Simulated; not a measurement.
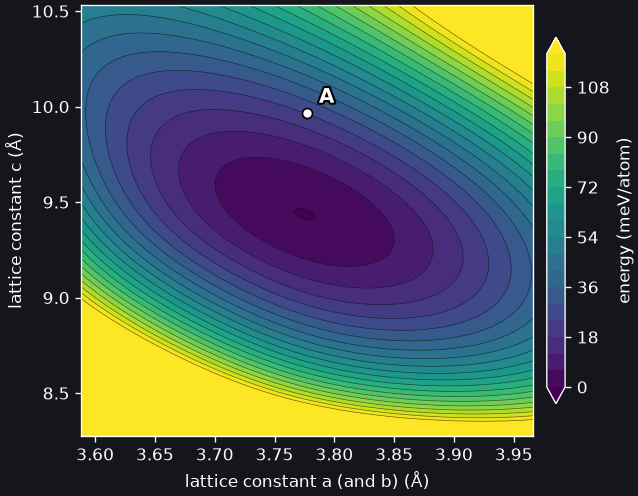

GdAg₂ (I4/mmm, No. 139; 3 atoms in the cell). The energy is mapped over the lattice constants a and c of the conventional cell. First axis: lattice constant a (and b). Second axis: lattice constant c. Nothing is relaxed (fractional coordinates fixed). The grid has 5 × 5 points. All energies are given in meV/atom relative to the lowest grid point. Open f shells are treated without U or spin-orbit coupling. Computed with DFT PBE, scalar-relativistic, plane waves, PAW. Settings: cutoff 420 eV, k-mesh 14×14×14, gaussian smearing 0.15 eV, spin-polarised.

The picture shows filled contours, one colour for all values above the top of the scale, the point A. Between grid points the surface is interpolated.

Which way does the force act at A, and how strong is it?

Answer. A, at lattice constant a (and b) = 3.777 Å, lattice constant c = 9.97 Å, is not a stationary point. The computed force is 197 meV/atom for each Å towards smaller values of lattice constant a (and b) and 79 meV/atom for each Å towards smaller values of lattice constant c.

The run behind this (3 atoms in its input) needed 14 min on 4 threads of Arm Neoverse V1. The command was `dft run input.yaml --threads 4 --pin off --max-ram 10240MiB --backend cpu --events-out ev --progress --plain --runs-dir out`. The host was shared, so the time is rough. The program was a development build.
